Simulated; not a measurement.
## ZnSe: band-structure calculation

- system: ZnSe (F-43m, 2 atoms in the cell)
- method: DFT, PBEsol, all-electron LAPW, scalar-relativistic, no spin polarisation

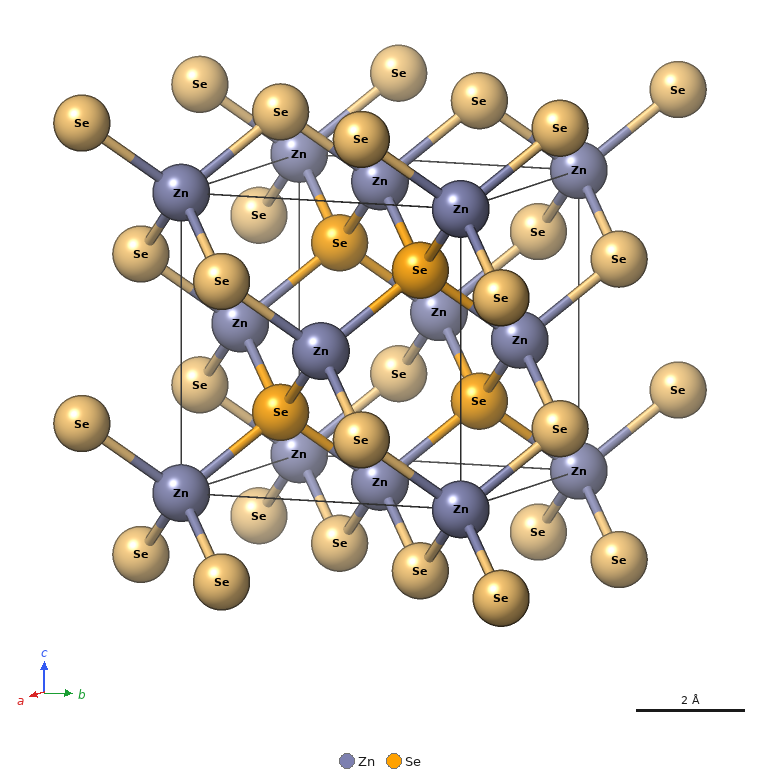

Fig. 1: The structure as given in the input (ball-and-stick view of the cell 4 times as large as that of the calculation, set on its symmetry axes, seen slightly off an axis; neighbours outside the cell are drawn fainter). An atom can appear more than once, as a periodic image.

### The input
```yaml
crystal:
  lattice:
    - [0.0, 2.8168197734, 2.8168197734]
    - [2.8168197734, 0.0, 2.8168197734]
    - [2.8168197734, 2.8168197734, 0.0]
  atoms:
    - { symbol: Zn, position: [0.0, 0.0, 0.0] }
    - { symbol: Se, position: [0.25, 0.25, 0.25] }
kpoints:
  mp_grid: { grid: [11, 11, 11] }
  band_path:
    path:
      - [0.0, 0.0, 0.0]
      - [-0.5, -0.5, 0.0]
      - [-0.375, -0.375, 0.25]
      - [-0.375, 0.0, 0.375]
      - [0.0, 0.0, 0.0]
      - [0.0, 0.0, 0.5]
      - [-0.5, -0.25, 0.25]
      - [-0.5, -0.5, 0.0]
    npoints: 14
scf:
  occupations: { method: fermi_dirac, width: 0.08 }
hamiltonian:
  xc: pbesol
  pseudopotentials: { kind: all_electron, lapw: { basis_error: 0.001 } }
output:
  forces: true
  stress: true
  eigenvalues: true
  populations: true
  dos: { projected: true, de: 0.2, e_range: [-14, 8] }
```

Run on 1 thread of Arm Neoverse V1, 112 GiB of memory available, shared host.

Command:
```bash
dft run input.yaml --threads 1 --pin off --max-ram 2048MiB --backend cpu --events-out ev --progress --plain --runs-dir out
```

### The program's output
```
Zn: projections on atomic orbitals take those of the free atom 1s2 2s2 2p6 3s2 3p6 3d10 4s2, of charge +0.00 (hamiltonian.pseudopotentials.projection_atoms)
Se: projections on atomic orbitals take those of the free atom 1s2 2s2 2p6 3s2 3p6 3d10 4s2 4p4, of charge +0.00 (hamiltonian.pseudopotentials.projection_atoms)
LAPW: plane waves up to 9.102 Å⁻¹, error target 1.0e-3 eV per atom; small_component_spin mean_spin; Zn in spheres of 1.239 Å, 20 of its electrons in bands, Dirac shells []; Se in spheres of 1.200 Å, 24 of its electrons in bands, Dirac shells [] (how accurate: hamiltonian.pseudopotentials.lapw.basis_error, Limitations)
Engine: dft, aarch64-unknown-linux-gnu
Pseudopotentials: kind: all_electron
Pseudopotential: Zn, LAPW, valence charge 20, lapw/all_electron/scalar/gaussian/Zn, Koelling and Harmon's equation, gaussian nucleus
Pseudopotential: Se, LAPW, valence charge 24, lapw/all_electron/scalar/gaussian/Se, Koelling and Harmon's equation, gaussian nucleus
Functional definition: PBEsol
  exchange = pbesol_x
  correlation = pbesol_c
Crystal: 2 atoms, lattice volume = 44.700 Å³
Basis set: ecut = 315.6733062576774 eV, 537 PW (Γ), exchange–correlation at level 2
Bands: 27, of which v1, the nominal top of the filled ones, is band 22 counted from 1 (21 counted from 0)
Symmetry: 24 space group operations
Space group: F-43m (ITA 216), of the structure as read, at distance tolerance 3.5e-5 Å
k-points: 56 of 1331 (time reversal used)
Non-local potential: Zn, projectors of the file, none
Non-local potential: Se, projectors of the file, none
Initial density: superposition of atomic densities (chi_scale 0.1, normalization cell, long waves kept (reshape's long-wave potential 0.00 eV rms))
Initial wavefunctions: plane waves of lowest kinetic energy (no species holds an atomic orbital)
Functional: x = pbesol(κ = 0.804, μ = 0.12345679012345678), c = pbesol(β = 0.046)
iter 1 solved again at ethr=1.44e-3 eV; its pass at ethr=1.00e-1 eV (dr2=6.34e-1 eV) is discarded
SCF iter   1: F=—  HF=-114917.359069 eV  |F-HF|=—  |Δ(HF+E_count)|=         —  Δρ=2.99e-2  dr2=6.35e-1  ethr=1.44e-3  ⟨swp⟩=2.0  Hψ=9530  notcnv=0
preconditioner: auto → none  [insulator: Δε(μ)=1.486 eV  Ē_g=12.197 eV  σ=0.080 eV  W_gap=1.00  n_scr=14 (ndim 8)  ℏωp=23.6 eV  f_vac=0.182  D(μ)=0.00/eV (n_scr^D=0)  ε∞_Penn≈4.7]
iter 2 solved again at ethr=6.97e-5 eV; its pass at ethr=1.44e-3 eV (dr2=3.07e-2 eV) is discarded
SCF iter   2: F=—  HF=-114917.156038 eV  |F-HF|=—  |Δ(HF+E_count)|=   2.03e-1  Δρ=9.41e-3  dr2=3.07e-2  ethr=6.97e-5  ⟨swp⟩=2.0  Hψ=7673  notcnv=0
SCF iter   3: F=—  HF=-114917.074496 eV  |F-HF|=—  |Δ(HF+E_count)|=   8.15e-2  Δρ=6.39e-3  dr2=1.46e-2  ethr=6.97e-5  ⟨swp⟩=3.0  Hψ=4910  notcnv=0
SCF iter   4: F=—  HF=-114917.066804 eV  |F-HF|=—  |Δ(HF+E_count)|=         —  Δρ=2.75e-3  dr2=2.72e-3  ethr=3.31e-5  ⟨swp⟩=2.0  Hψ=4283  notcnv=0
the basis was enlarged: its passes take 30.6 KiB over the memory plan, 1 of 1 planned eigensolver slots
SCF iter   5: F=—  HF=-114917.066487 eV  |F-HF|=—  |Δ(HF+E_count)|=   3.17e-4  Δρ=4.73e-4  dr2=5.85e-5  ethr=6.19e-6  ⟨swp⟩=2.0  Hψ=4280  notcnv=0
SCF iter   6: F=—  HF=-114917.066477 eV  |F-HF|=—  |Δ(HF+E_count)|=   1.01e-5  Δρ=6.68e-5  dr2=1.33e-6  ethr=1.33e-7  ⟨swp⟩=2.0  Hψ=4280  notcnv=0
SCF iter   7: F=-114917.066479 eV  HF=-114917.066479 eV  |F-HF|=6.49e-9  |Δ(HF+E_count)|=   1.94e-6  Δρ=7.90e-6  dr2=2.32e-8  ethr=3.03e-9  ⟨swp⟩=3.0  Hψ=4450  notcnv=0
SCF 1 converged in 7 iterations: F = -114917.066479 eV  dr2 = 2.32e-8
NSCF: frozen V_eff on 99 k-points
SCF converged after 7 iterations
Free energy (F): -114917.066479 eV
Harris-Foulkes:  -114917.066479 eV  (|F-HF|=6.49e-9)
Internal energy: -114917.066475 eV  (E = F + TS)
E sigma→0 (E₀):  -114917.066477 eV
Entropy (-TS):   -0.000004 eV (-0.002 meV/atom)
Fermi energy:    8.911174 eV
--- Per-component energies (eV) ---
  E_band       = -2231.343201
  E_kinetic    = 117369.908702
  E_xc         = -4261.999350
  E_electrostatic = -228024.975827  (all electrons and nuclei)
  E_smearing   = -0.000004  (= −TS)
  E_closure    = 0.000000  (closes the sum)
  E_atoms      = -114910.299036  (free atoms, spherical and without spin; not in F)
  Σ components = -114917.066479   (vs F -114917.066479, Δ=0.00e0)
  Basis errors (estimates in eV, not in F): energy 4.3e-4 per atom: plane waves 4.0e-4 (2.3e-4 summed), levels above the bands 4.5e-54, relativity 1.3e-8, radial functions 3.4e-5, core shells 5.4e-10; eigenvalues (radial functions only) 1.5e-6; not estimated: angular momenta, meshes, grids; target (lapw.basis_error) 1.0e-3; muffin-tin radii Zn 1.239 Å, Se 1.200 Å
--- Forces (eV/Å), atoms counted from 1 ---
  atom   1  Zn    -0.00000000     0.00000000    -0.00000000
  atom   2  Se     0.00000000    -0.00000000     0.00000000
  max |Σ_I F_I| component: 4.63e-18 eV/Å
--- Stress (GPa, compression-positive) ---
        0.011470       0.000000      -0.000000
        0.000000       0.011470       0.000000
       -0.000000       0.000000       0.011470
  P = ⅓ Tr σ = 0.0115 GPa (0.115 kbar)
--- Band table (eV; the first three rows and the last of 56) ---
  k-point 0: bands = ["-198.6475", "-138.3121", "-138.3121", "-138.3121", "-116.7358", "-71.0652", "-71.0652", "-71.0652", "-38.7505", "-38.7505", "-38.7505", "-38.7458", "-38.7458", "-5.2177", "1.5655", "1.5655", "1.5655", "1.9535", "1.9535", "8.1870", "8.1870", "8.1870", "9.4282", "13.9276", "13.9276", "13.9276", "18.0011"]
  k-point 1: bands = ["-198.6475", "-138.3121", "-138.3121", "-138.3121", "-116.7358", "-71.0652", "-71.0652", "-71.0652", "-38.7505", "-38.7505", "-38.7505", "-38.7458", "-38.7458", "-5.1613", "1.5672", "1.5745", "1.5745", "1.9525", "1.9525", "7.3105", "8.0993", "8.0993", "10.1313", "13.8506", "14.0755", "14.0755", "18.5433"]
  k-point 2: bands = ["-198.6475", "-138.3121", "-138.3121", "-138.3121", "-116.7358", "-71.0652", "-71.0652", "-71.0652", "-38.7505", "-38.7505", "-38.7505", "-38.7458", "-38.7458", "-5.0036", "1.5827", "1.5977", "1.5977", "1.9515", "1.9515", "6.0089", "7.8823", "7.8823", "10.7764", "14.0794", "14.3943", "14.3943", "18.5562"]
  k-point 55: bands = ["-198.6475", "-138.3121", "-138.3121", "-138.3121", "-116.7358", "-71.0652", "-71.0652", "-71.0652", "-38.7505", "-38.7504", "-38.7502", "-38.7458", "-38.7457", "-4.1145", "1.6787", "1.7758", "1.9084", "1.9340", "2.2572", "3.3842", "5.1301", "5.7057", "13.1301", "13.9305", "15.2329", "16.0852", "19.5041"]
--- Löwdin populations: 2 sites ---
  site symbol       q [e]
     0     Zn     28.7776
     1     Se     35.0039
  spilling = 0.003414 (of n_electrons = 64.000000)
```

### File dos.tsv
```
# E-E_F[eV]	g_bin_mean(E)[states/eV]	N(E)
# format = dft-dos/2
# fermi_ev = 8.911174
# fermi_mp_grid = 11 11 11
# fermi_mp_shift = 0 0 0
# g_bin_mean(E): the states in a bin one row spacing wide, centred on E, divided by that spacing. States that the method places at a single energy (under output.dos.method: tetrahedron, those of a tetrahedron whose four corners have one energy) are counted whole in the row whose bin holds that energy (on the edge of two bins, in the lower row). The sum of g_bin_mean over a run of rows, times the row spacing, is the number of states from half a spacing under the first of them to half a spacing over the last (a plain sum, not the trapezoid rule).
-14.000000	3.193984e-1	2.602307e1
-13.800000	6.600331e-1	2.612159e1
-13.600000	1.092799e0	2.629167e1
-13.400000	2.067574e0	2.657799e1
-13.200000	3.855172e0	2.719304e1
-13.000000	2.002004e0	2.800000e1
-12.800000	0.000000e0	2.800000e1
-12.600000	0.000000e0	2.800000e1
-12.400000	0.000000e0	2.800000e1
-12.200000	0.000000e0	2.800000e1
-12.000000	0.000000e0	2.800000e1
-11.800000	0.000000e0	2.800000e1
-11.600000	0.000000e0	2.800000e1
-11.400000	0.000000e0	2.800000e1
-11.200000	0.000000e0	2.800000e1
-11.000000	0.000000e0	2.800000e1
-10.800000	0.000000e0	2.800000e1
-10.600000	0.000000e0	2.800000e1
-10.400000	0.000000e0	2.800000e1
-10.200000	0.000000e0	2.800000e1
-10.000000	0.000000e0	2.800000e1
-9.800000	0.000000e0	2.800000e1
-9.600000	0.000000e0	2.800000e1
-9.400000	0.000000e0	2.800000e1
-9.200000	0.000000e0	2.800000e1
-9.000000	0.000000e0	2.800000e1
-8.800000	0.000000e0	2.800000e1
-8.600000	0.000000e0	2.800000e1
-8.400000	0.000000e0	2.800000e1
-8.200000	0.000000e0	2.800000e1
-8.000000	0.000000e0	2.800000e1
-7.800000	0.000000e0	2.800000e1
-7.600000	0.000000e0	2.800000e1
-7.400000	3.289878e0	2.800000e1
-7.200000	2.066380e1	3.144729e1
-7.000000	1.992946e1	3.383435e1
-6.800000	5.519872e0	3.731351e1
-6.600000	5.969908e-1	3.800000e1
-6.400000	0.000000e0	3.800000e1
-6.200000	0.000000e0	3.800000e1
-6.000000	1.593660e-1	3.800468e1
-5.800000	6.039389e-1	3.807808e1
-5.600000	2.563452e0	3.825825e1
-5.400000	1.840211e0	3.888474e1
-5.200000	9.703973e-1	3.914002e1
-5.000000	7.397251e-1	3.930594e1
-4.800000	5.476214e-1	3.943462e1
-4.600000	4.490496e-1	3.953138e1
-4.400000	3.827763e-1	3.961475e1
-4.200000	3.056655e-1	3.968438e1
-4.000000	2.915562e-1	3.973824e1
-3.800000	1.214521e0	3.985622e1
-3.600000	1.410833e0	4.015868e1
-3.400000	1.248008e0	4.042777e1
-3.200000	1.355303e0	4.067425e1
-3.000000	1.746018e0	4.098331e1
-2.800000	1.861503e0	4.135026e1
-2.600000	1.812982e0	4.172182e1
-2.400000	1.750394e0	4.207482e1
-2.200000	1.759623e0	4.242811e1
-2.000000	1.755209e0	4.277672e1
-1.800000	1.752515e0	4.312966e1
-1.600000	1.406061e0	4.346371e1
-1.400000	8.963635e-1	4.368271e1
-1.200000	6.523687e-1	4.383491e1
-1.000000	3.978870e-1	4.394249e1
-0.800000	1.266506e-1	4.399728e1
-0.600000	0.000000e0	4.400000e1
-0.400000	0.000000e0	4.400000e1
-0.200000	0.000000e0	4.400000e1
0.000000	0.000000e0	4.400000e1
0.200000	0.000000e0	4.400000e1
0.400000	0.000000e0	4.400000e1
0.600000	3.837706e-4	4.400001e1
0.800000	3.135483e-3	4.400028e1
1.000000	8.894483e-3	4.400141e1
1.200000	1.803690e-2	4.400399e1
1.400000	3.280909e-2	4.400897e1
1.600000	4.946580e-2	4.401715e1
1.800000	8.217657e-2	4.402899e1
2.000000	2.417958e-1	4.405740e1
2.200000	5.132245e-1	4.413096e1
2.400000	7.335856e-1	4.425996e1
2.600000	9.173411e-1	4.442281e1
2.800000	1.229183e0	4.463268e1
3.000000	1.932506e0	4.494234e1
3.200000	1.910010e0	4.535425e1
3.400000	1.482676e0	4.569134e1
3.600000	1.011502e0	4.594073e1
3.800000	8.308839e-1	4.611857e1
4.000000	7.985583e-1	4.627836e1
4.200000	8.057667e-1	4.644821e1
4.400000	7.508866e-1	4.659092e1
4.600000	9.365189e-1	4.675940e1
4.800000	1.573324e0	4.696808e1
5.000000	2.044528e0	4.741665e1
5.200000	1.369411e0	4.772860e1
5.400000	8.928175e-1	4.795637e1
5.600000	5.973562e-1	4.809306e1
5.800000	1.354812e0	4.826685e1
6.000000	2.085876e0	4.861724e1
6.200000	2.114062e0	4.906226e1
6.400000	1.735543e0	4.944776e1
6.600000	1.316958e0	4.975561e1
6.800000	1.063010e0	4.998383e1
7.000000	9.058285e-1	5.018099e1
7.200000	8.796007e-1	5.035597e1
7.400000	1.002891e0	5.053921e1
7.600000	1.297506e0	5.076811e1
7.800000	1.215985e0	5.103492e1
8.000000	1.063872e0	5.125289e1
```

### File populations.tsv
```
# site	symbol	l	j	q
# orbitals = lowdin
# n_electrons = 64.000000
# spilling = 0.003414
# projection_atom_Zn: 1s2 2s2 2p6 3s2 3p6 3d10 4s2
# projection_atom_Se: 1s2 2s2 2p6 3s2 3p6 3d10 4s2 4p4
0	Zn	0_1S	-	1.999995
0	Zn	0_2S	-	1.999766
0	Zn	0_3S	-	1.994070
0	Zn	0_4S	-	0.805379
0	Zn	1_2P	-	5.999998
0	Zn	1_3P	-	5.999708
0	Zn	2_3D	-	9.978690
1	Se	0_1S	-	1.999998
1	Se	0_2S	-	1.999915
1	Se	0_3S	-	1.998218
1	Se	0_4S	-	1.882486
1	Se	1_2P	-	5.999997
1	Se	1_3P	-	5.999567
1	Se	1_4P	-	5.123969
1	Se	2_3D	-	9.999730
```

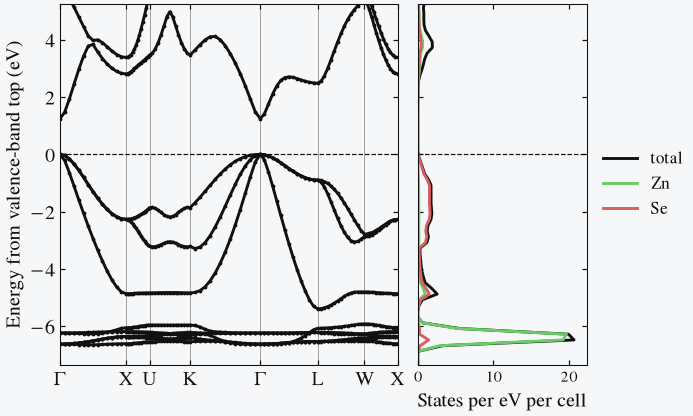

Fig. 2: Band structure along Γ–X–U–K–Γ–L–W–X and density of states (projected on atomic shells), with energies from the valence-band top. There is a gap of 1.24 eV on this path, direct, at Γ.

### Results in brief

| quantity | value |
| --- | --- |
| outcome | converged |
| space group (tolerance 0.01 Å) | F-43m (216) |
| electrons in bands | 44 |
| free energy | −114917.0665 eV |
| Fermi energy | 8.911 eV |
| pressure | 0.01 GPa |
| electronic character | gap of 1.24 eV |
| largest force (length of the vector) | under 0.001 eV/Å |
| wall time | 46 s |
| peak memory | 0.35 GiB |
